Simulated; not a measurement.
Input of the run:

```
crystal:
  lattice:
    - [4.0870352, 0.0, 0.0]
    - [0.0, 4.0870352, 0.0]
    - [0.0, 0.0, 11.7077997]
  atoms:
    - { symbol: Zn, position: [0.0, 0.0, 0.0] }
    - { symbol: Cd, position: [0.5, 0.5, 0.238255] }
    - { symbol: Cd, position: [0.0, 0.0, 0.5] }
    - { symbol: Cd, position: [0.5, 0.5, 0.761745] }
    - { symbol: S, position: [0.5, 0.0, 0.369119] }
    - { symbol: S, position: [0.0, 0.5, 0.630881] }
    - { symbol: S, position: [0.5, 0.0, 0.893055] }
    - { symbol: S, position: [0.0, 0.5, 0.106945] }
basis:
  ecutwfc: 500
kpoints:
  mp_grid: { grid: [8, 8, 4] }
  band_path:
    path:
      - [[0.0, 0.0, 0.0], [0.0, 0.5, 0.0], [0.5, 0.5, 0.0], [0.0, 0.0, 0.0], [0.0, 0.0, 0.5], [0.0, 0.5, 0.5], [0.5, 0.5, 0.5], [0.0, 0.0, 0.5]]
      - [[0.0, 0.5, 0.0], [0.0, 0.5, 0.5]]
      - [[0.5, 0.5, 0.0], [0.5, 0.5, 0.5]]
    npoints: 14
hamiltonian:
  xc: r2scan
scf:
  occupations: { method: gaussian, width: 0.02 }
  n_extra_bands: 20
output:
  forces: true
  stress: true
  eigenvalues: true
  populations: true
  dos: { projected: true, de: 0.02, nscf_kmesh: { grid: [12, 12, 6] } }
  bader: true
  write_density: true
  write_potential: true
  elf: true
  volumetric_format: npy
```

Command:
```bash
dft run input.yaml --threads 4 --pin off --max-ram 8192MiB --backend cpu --events-out ev --progress --plain --runs-dir out
```

What does the calculation give for the electronic structure? The path is Γ–X–M–Γ–Z–R–A–Z|X–R|M–A.

The material is gapped. The gap along this path is 1.63 eV and direct: both edges lie at Γ. Two bands meet at the valence-band top at Γ: it is doubly degenerate (spin aside). The next level lies only 0.11 eV lower. The top valence band spans 1.9 eV and the lowest conduction band 3.0 eV. The direct gaps are 6.44 eV at A, 1.63 eV at Γ and 2.86 eV at Z.

The structure is an invented one, so it need not be a known or stable phase.

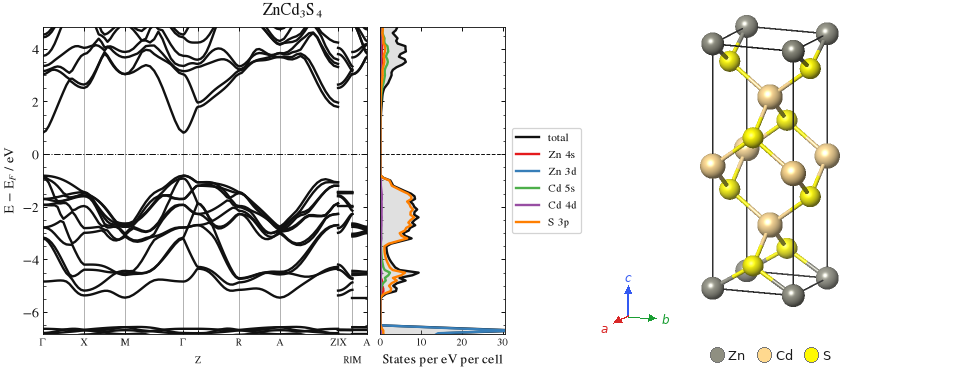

Band structure and density of states, beside the structure. Energies are counted from the Fermi level. The partial curves are projected on Löwdin-orthogonalised atomic shells; they sum to less than the total at higher energies, where shells without a projector contribute.

Time and hardware: a run of the r2SCAN single point behind this (8 atoms in its input) needed 2.3 min on 4 threads of Arm Neoverse V2, with a peak memory of 1.8 GiB. The host was shared, and the program was a development build.
